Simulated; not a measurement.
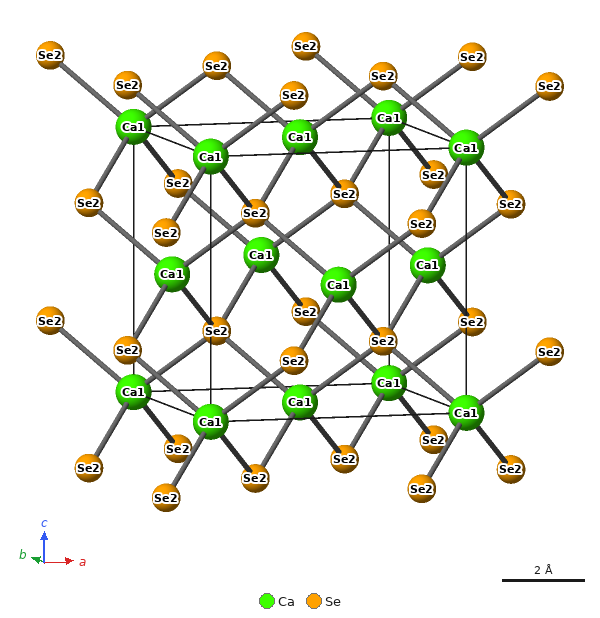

The starting point is solid CaSe (built on the zincblende type) at its r2SCAN-relaxed geometry. A ball-and-stick model of the conventional cell (4 times the calculation's cell), seen slightly off an axis. Lengths and directions refer to the drawn axes.

Level of theory: DFT, PBE, plane waves, PAW. Set-up: plane-wave cutoff 420 eV; k-point mesh 6 × 6 × 6; occupations fermi dirac; smearing width 0.02 eV; no spin polarisation.

Now this is done to it. The cell is strained by −1.5 % along [1 −1 1] and none across it (volume −1.5 %). The atoms were relaxed with r2SCAN under that strain, and this is a single point on that geometry.

### What is the effect?

The energy rises by 2.6 meV per atom. Pressure: 0.4 GPa before, 1.0 GPa after. The principal stresses (compression positive) are 1.2 GPa along [1 −1 1] and 0.9 GPa across it. The forces stay under 0.01 eV/Å. Some distances before and after: Ca–Se 2.840 → 2.823 to 2.827 Å. The space group (tolerance 0.01 Å) goes from F-43m (No. 216) to R3m (No. 160).

Drawn alike, the variant:

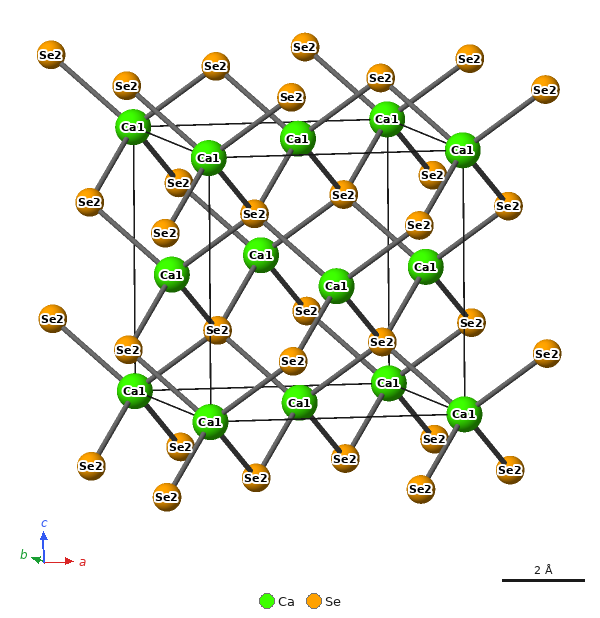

Cost: of two timed runs behind this (PBE single point; inputs of 2 atoms), the shorter took 0.98 s of wall time and the longer 1.5 s, on 4 threads of Arm Neoverse V1. Launch command: `dft run input.yaml --threads 4 --pin off --max-ram 4608MiB --backend cpu --events-out ev --progress --plain --runs-dir out`. The hosts were shared with other jobs. The program was a development build.
